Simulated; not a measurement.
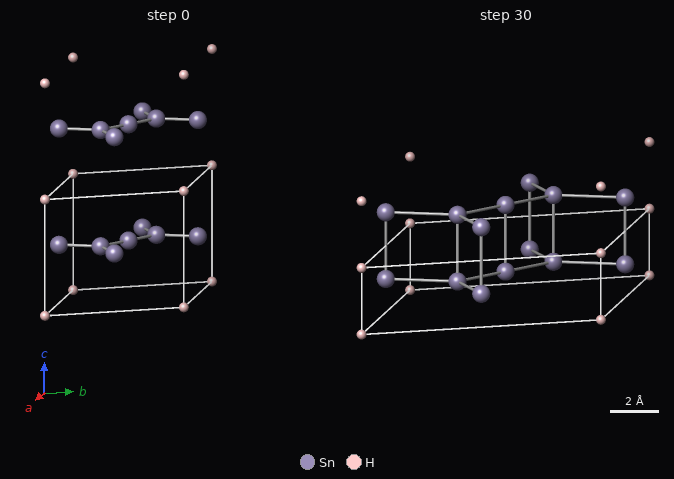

The structure of crystalline Sn₅H (a generated structure, set up in P6/mmm) (coarse preliminary run) before (left) and after (right) a relaxation, at one scale.

The picture is a ball-and-stick view of the cell of the calculation, repeated 1 × 1 × 2 with one cell outlined, seen slightly off an axis.

Computed with an electronic-structure code, DFT PBE, scalar-relativistic, plane waves, PAW. (plane-wave cutoff 420 eV; k-point mesh 3 × 3 × 4; occupations gaussian; smearing width 0.1 eV; no spin polarisation; cell and atoms relaxed; force threshold 0.04 eV/Å; at most 70 steps)

Q: Describe what moved and what it gained.

A: After 26 accepted moves (30 points after the start) the energy has fallen by 13942 meV per atom. All forces vanish by symmetry, so only the cell relaxes. The pressure goes from 185.22 to 0.00 GPa. The line search rejected the trial step at point 15 of the run, counted from 0. At 3 points the geometry stayed and the basis and grid were re-selected for the new cell (energy shift of 470 meV per atom at most each time). The atoms keep their places relative to the cell (all moves are under 0.005 Å). Cell: a = b 6.168 → 10.628 Å (+72.3 %), c 4.963 → 2.846 Å (−42.7 %). Volume +70.2 %. Some distances before and after: Sn–Sn 4.963 → 2.846 Å, Sn–Sn 1.780 → 3.068 Å. The space group stays P6/mmm (No. 191).

Limits of the set-up: without a dispersion correction the spacing of layers or molecules that only dispersion holds together is unreliable.

The PBE cell relaxation behind this (6 atoms in its input) took 5.9 min on one thread of AMD EPYC (Zen 3), with a peak memory of 0.53 GiB. Command: `dft run input.yaml --threads 1 --pin off --max-ram 2560MiB --backend cpu --events-out ev --progress --plain --runs-dir out`. The host was shared with other jobs. The program was a development build.
